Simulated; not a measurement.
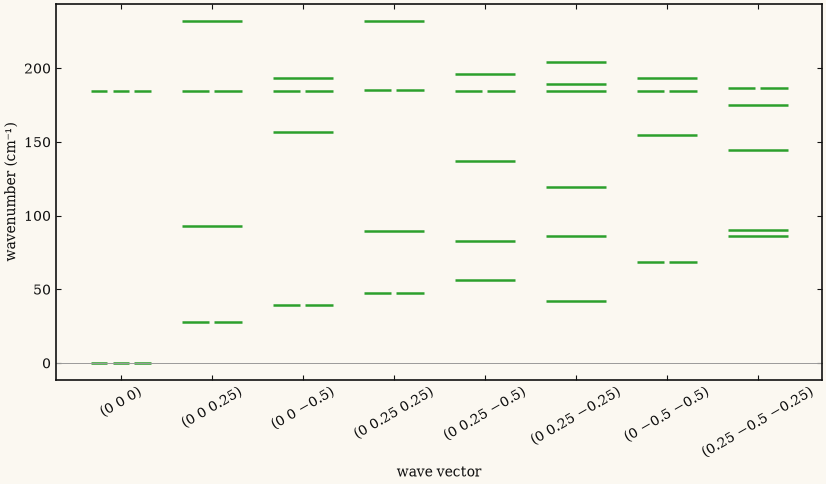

The picture above shows the phonon frequencies at several wave vectors (in fractions of the reciprocal vectors of the given cell). Imaginary frequencies are drawn as negative.

How it was computed, with an electronic-structure code: harmonic phonon frequencies at the irreducible points of a q mesh with atoms at rest in the given cell, q in fractions of the reciprocal cell vectors, no long-range term at q = 0, imaginary frequencies are negative, the first points where there are many; plane waves with PAW datasets. Level: PBE, no spin polarisation.

### For which of these solids was it computed?
A. CsH, Fm-3m (No. 225), 33.3 Å³/atom
B. NaCl, F-43m (No. 216), 30.6 Å³/atom
C. SiO₂, P4_2/mnm (No. 136), 8.0 Å³/atom
D. Li, P6_3/mmc (No. 194), 20.3 Å³/atom

B, NaCl: modes from 0.0 to 232.0 cm⁻¹. The others give: CsH, modes from 0.0 to 664.0 cm⁻¹; Li, modes from 0.0 to 318.1 cm⁻¹; SiO₂, modes from 0.0 to 976.1 cm⁻¹.

For Li, limits of the calculation: levels loosely converged; metal sensitive to the k mesh; vibrations at or below zero.

Cost: 4 timed runs behind this (PBE phonon) took 2.8 to 7.2 min of wall time each, on one thread of various Arm Neoverse and Intel Xeon processors. Launch command: `dft run input.yaml --threads 1 --pin off --max-ram 2048MiB --backend cpu --events-out ev --progress --plain --runs-dir out`. The hosts were shared, and the program was a development build.
